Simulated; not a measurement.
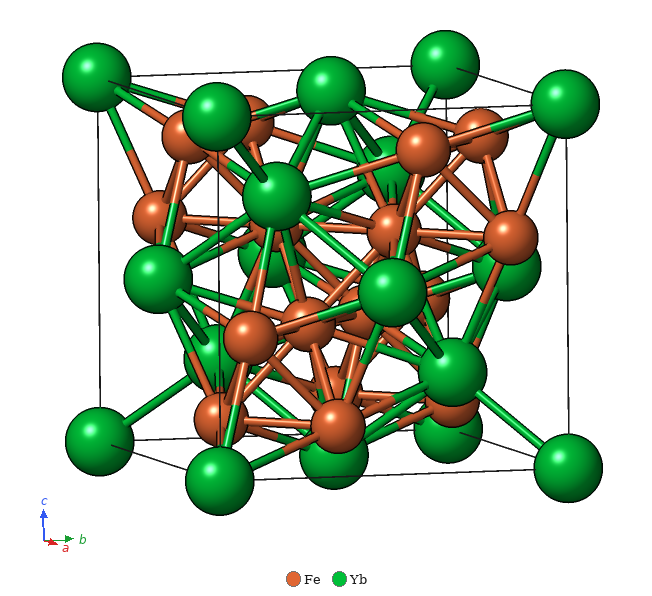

The crystal in a ball-and-stick representation, seen slightly off an axis. The lines enclose the drawn cell (a repeat of the simulation cell); boundary atoms appear with their images. Cell: a = 7.25 Å, b = 7.39 Å, c = 7.40 Å, α = 90.05°, β = 91.36°, γ = 87.86°.

Origin: a known structure type with the cell strained and the atoms shaken on purpose; unrelaxed. It went into a calculation with the program.

### Notes on the structure:

Composition: YbFe2. All rotations and mirrors are lost; the group is P1. It is a distorted form of a face-centred cubic structure, space group Fd-3m (No. 227) within 0.45 Å: cubic Laves phase (C15, MgCu₂ type). In the cell are 8 Yb, 16 Fe, which makes 8 formula units. The coordination shell of Fe holds six Fe and six Yb (about 2.5 to 2.7 Å to Fe, 2.9 to 3.2 Å to Yb). Each Yb has twelve Fe and four Yb (about 2.9 to 3.2 Å to Fe, 3.2 Å to Yb). The bonds build a three-dimensional framework.

All computed values are from the program, DFT, PAW plane waves, PBE. Settings: a basis cut at 420 eV, k-points about 0.38 Å⁻¹ apart, Fermi-Dirac smearing of 0.1 eV, collinear spins.

### Which atoms carry magnetic moments in this run, and how do they order?

The state reached is ferromagnetic. Sizes: Fe 2.1 to 2.2 μB; net moment 8.5 μB in the run's cell of 6 atoms.

### Classify it as metallic or gapped, with the value.

No gap: in this calculation bands cross the Fermi level.

### What are the atomic charges by Bader's partition?

Yb +1.12 e; Fe -0.56 e.

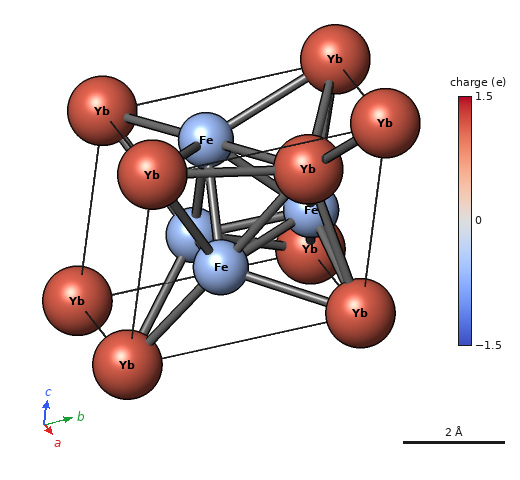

The atoms coloured by those charges. The run's cell of 6 atoms is drawn in a reduced setting, so axes and origin can differ from the first picture.

### Are forces and stress small enough to call this relaxed?

No. The largest force is 0.31 eV/Å, on Yb. The pressure is -3.6 GPa, so the cell would contract.

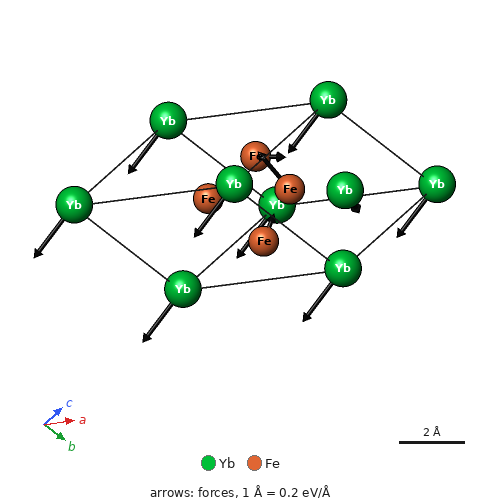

The forces as arrows. The run's cell of 6 atoms is drawn in a reduced setting, so axes and origin can differ from the first picture.

The run behind this (6 atoms in its input) took 3.7 min (wall time) on one thread (processor not recorded). The program was a development build.
